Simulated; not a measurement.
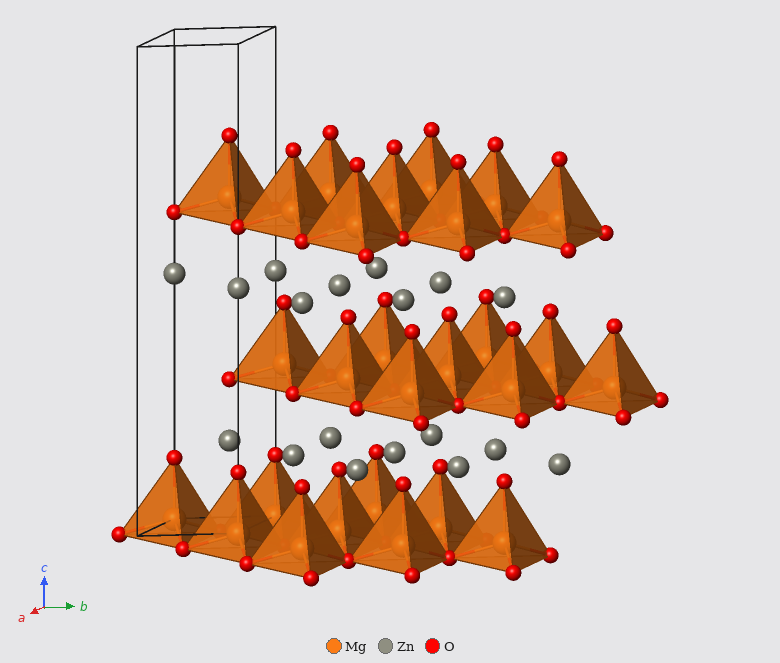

Polyhedra are drawn about Mg (bonds: Mg–O below 2.2 Å); other atoms are plain spheres.

MgZnO2 (space group R3m, No. 160). Coordinates: the input geometry of an electronic-structure calculation (not necessarily at equilibrium); the starting structure was generated, so it need not be a known form of this composition.

Sharing among the drawn polyhedra:

| site | polyhedron | corner-sharing neighbours | edge-sharing | face-sharing | bond (Å) |
| --- | --- | --- | --- | --- | --- |
| Mg | MgO4 tetrahedron | 6 | 0 | 0 | 1.96–1.97 |

They form layers of corner-sharing tetrahedra parallel to (001). Their corner atoms also have Zn as close neighbours (those links are not drawn).

The HSE06 single point behind this (4 atoms in its input) took 11 s on 4 threads of Arm Neoverse V1, with a peak memory of 0.84 GiB. The host was shared, so the time is rough. The program was a development build.
